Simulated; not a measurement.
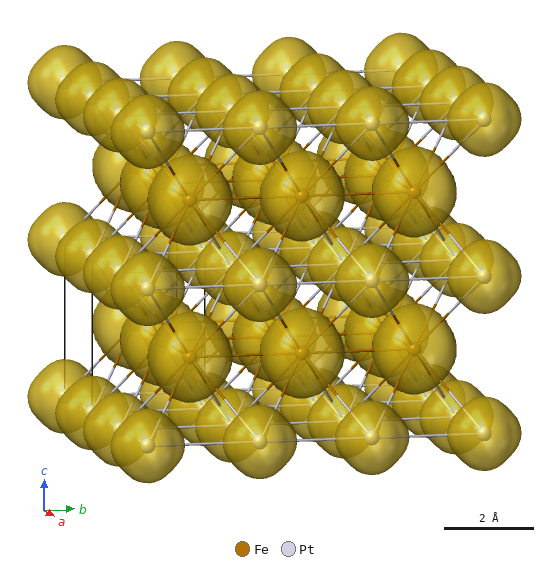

Figure. FePt. Isosurfaces of the magnetisation density (up minus down) at +0.08 (yellow) and −0.08 e/Å³ (cyan), seen slightly off an axis. Sticks mark near contacts.

Space group P4/mmm; a structure generated by program, which may or may not match a known phase; changed on purpose from its base cell (volume × 0.88, shape and atoms relaxed); computed pressure about 36 GPa in this cell; spin-polarised.

Method: DFT PBE, scalar-relativistic, plane waves, PAW.

Describe the spin distribution.

Answer. The largest spin moments sit on Fe: +2.7 μB in one cell of 2 atoms, with smaller moments on other sites: Pt (up to +0.39 μB): parallel moments (a ferromagnetic arrangement) in this solution. The cell of the calculation (2 atoms) carries 3.1 μB of net spin moment. Only one sign reaches the isovalue.

Cost: the PBE fixed-volume relaxation behind this (2 atoms in its input) took 80 s of wall time on 4 threads of Intel Xeon at 2.5 GHz (Skylake/Cascade Lake), with a peak memory of 0.8 GiB. The host was shared with other jobs. The program was a development build.
